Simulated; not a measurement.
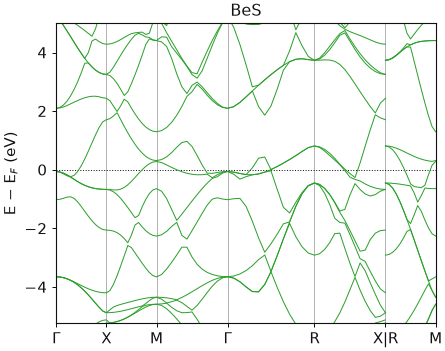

Band structure of BeS, space group Pm-3m (No. 221), 6 atoms in the cell. DFT PBE, scalar-relativistic, plane waves, PAW, no spin polarisation, 8×8×8 k mesh, 420 eV cutoff, Gaussian smearing of 0.1 eV. Energies are counted from the Fermi level.

A metal: 2 bands cross the Fermi level along this path. The last band that the electron count would fill rises to 0.81 eV above the Fermi level at R, leaving holes there, and the next band dips to 0.27 eV below it between R and X, holding electrons: an overlap of 1.08 eV. Bands cross the Fermi level on every line of the path. At X the nearest levels lie 0.67 eV below and 1.71 eV above the Fermi level.

The structure is an invented one, so it need not be a known or stable phase.

The PBE single point behind this (6 atoms in its input) needed 41 s of wall time on one thread of Intel Xeon Platinum 8375C (Ice Lake), with a peak memory of 0.4 GiB. The host was shared, so the time is rough. The program was a development build.
